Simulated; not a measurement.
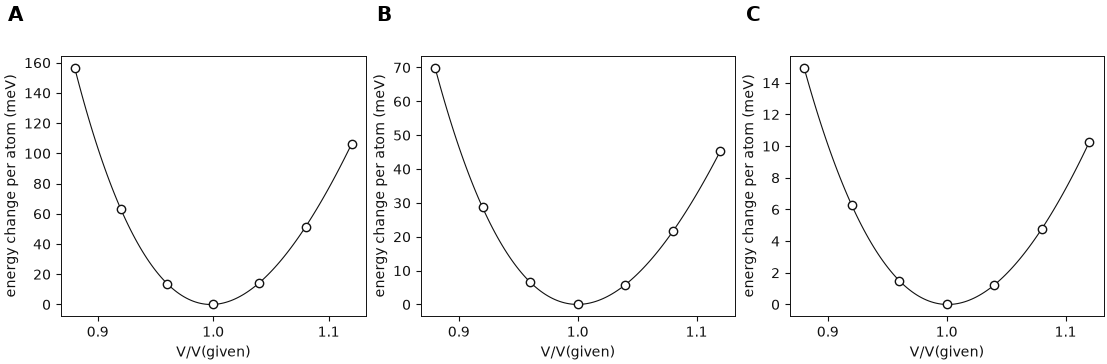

Each panel shows the energy change per atom against V/V(given) for one of these solids: Al, P6_3/mmc (No. 194), 16.9 Å³/atom; Fe, Fm-3m (No. 225), 10.4 Å³/atom; Li, R-3m (No. 166), 21.1 Å³/atom.

Computed with an electronic-structure code: plane-wave DFT, scalar-relativistic PAW made under PBE with cores redone for the functional, no dispersion; the given relaxed cell is scaled uniformly, energy at zero smearing counts from the unscaled cell, pressure at the given Fermi-Dirac smearing is positive in compression. Level: revPBE, no spin polarisation.

> Which panel belongs to which solid?

A is Fe (energy change per atom from 0 meV to 157 meV, V0 10.41 Å³/atom, B0 272 GPa); B is Al (energy change per atom from 0.00 meV to 69.97 meV, V0 16.86 Å³/atom, B0 73.3 GPa); C is Li (energy change per atom from 0.00 meV to 14.96 meV, V0 21.12 Å³/atom, B0 13 GPa).

For Fe, limits of the calculation: held non-magnetic: a magnetic state may lie lower.

Time and hardware: 21 timed runs behind this (revPBE equation of state) needed 0.75 to 4.3 s of wall time each (median 1.5 s), on 2 threads of Arm Neoverse N1 (where recorded). Some hosts were shared, so the times are rough. The program was a development build.
